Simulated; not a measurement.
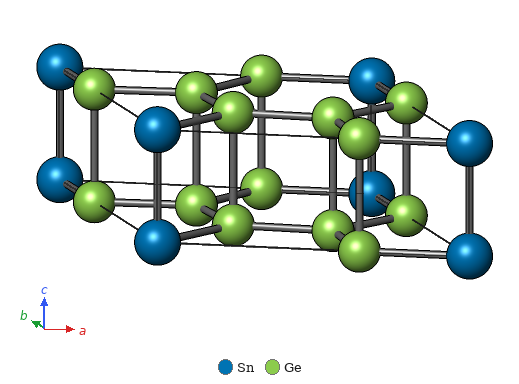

Structure drawing (ball-and-stick), viewed slightly off an axis. The conventional unit cell is outlined; an atom on or near a face, edge or corner is repeated at each equivalent position. Cell: a = 7.90 Å, b = 7.90 Å, c = 2.85 Å, α = 90.00°, β = 90.00°, γ = 120.00°.

It goes back to a random cell made by a generator, so it need not be a real form of the compound. Earlier steps of the study may have refined or changed the cell and positions. An electronic-structure calculation with the program was run on it.

Describe the arrangement of the atoms.

Formula: SnGe$_{5}$. The atoms follow space group P-62m (No. 189); the Bravais lattice is primitive hexagonal. One cell contains 1 Sn, 5 Ge, 6 atoms in all. Within bonding distance, the neighbour counts come to Sn 5 and Ge 5.

Run with DFT PBE, scalar-relativistic, plane waves, PAW and these settings: plane waves to 420 eV, Brillouin-zone sampling on a 6×6×14 mesh, Gaussian smearing of 0.1 eV, no spin polarisation.

What is the band gap, if any?

No gap: in this calculation bands cross the Fermi level.

Predict the Bader charges.

Sn +0.21 e; Ge -0.06 to -0.01 e.

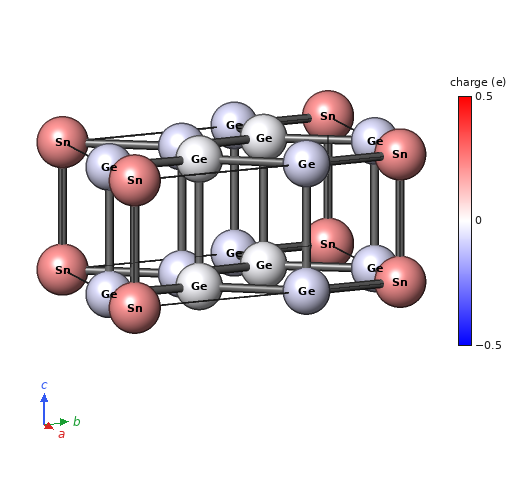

The atoms coloured by those charges. The run's cell of 6 atoms is drawn.

Does this geometry sit at a stationary point of the energy?

Yes. All forces vanish to within 0.01 eV/Å. The pressure is 0.0 GPa, close to zero.

Run time: the PBE single point behind this (6 atoms in its input) took 3.5 min of wall time on one thread of Intel Xeon Platinum 8259CL (Skylake/Cascade Lake), with a peak memory of 0.95 GiB. The command was `dft run input.yaml --threads 1 --pin off --max-ram 2560MiB --backend cpu --events-out ev --progress --plain --runs-dir out`. The host was shared with other jobs. The program was a development build.
